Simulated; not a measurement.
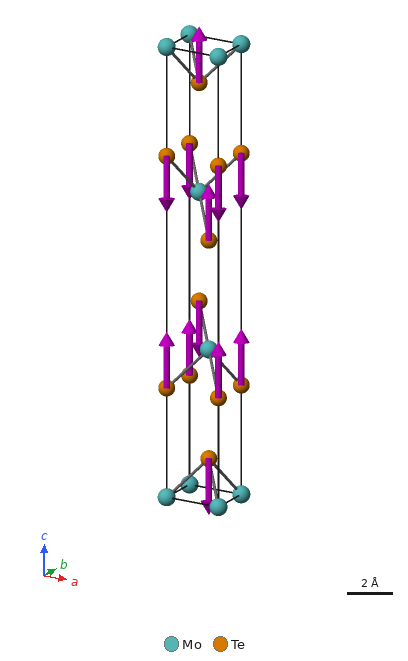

A relaxation of crystalline Te2Mo (built on the CdCl2 (3R octahedral) bulk type). The starting structure is drawn; purple arrows show the displacements (the part carried along by the change of the cell is left out), 30 times their true length.

A ball-and-stick model of the conventional cell (3 times the calculation's cell), seen slightly off an axis. Lengths and directions refer to the drawn axes.

Level of theory: DFT, r2SCAN+rVV10, plane waves, PAW. Set-up: plane-wave cutoff 500 eV; k-point mesh 8 × 8 × 8; occupations fermi dirac; smearing width 0.02 eV; no spin polarisation; cell and atoms relaxed; force threshold 0.005 eV/Å.

Atoms of which element are displaced furthest, and by how much?

Answer. Tellurium: up to 0.086 Å, against 0.000 Å for molybdenum.

What did the optimiser do to the structure, and how much energy did it gain?

Answer. After 3 accepted moves (5 points after the start) the energy has fallen by 14.8 meV per atom. Largest force component: 0.27 eV/Å at the start, 0.0027 eV/Å at the end. Pressure: 2.11 GPa at the start and 0.01 GPa at the end. The line search rejected the trial step at point 1 of the run, counted from 0. The SCF was repeated once at an unchanged geometry on a basis and grid sized afresh for the cell, which shifted the energy by 0.4 meV per atom at most. The largest moves relative to the cell, 0.086 Å, are those of Te atoms. Mo stays in place. Cell: a = b 3.444 → 3.502 Å (+1.7 %), c 20.601 → 21.206 Å (+2.9 %). Volume +6.4 %. The space group stays R-3m (No. 166).

The r2SCAN+rVV10 relaxation behind this (3 atoms in its input) took 26 s (wall time) on 2 threads (processor not recorded). The program was a development build.
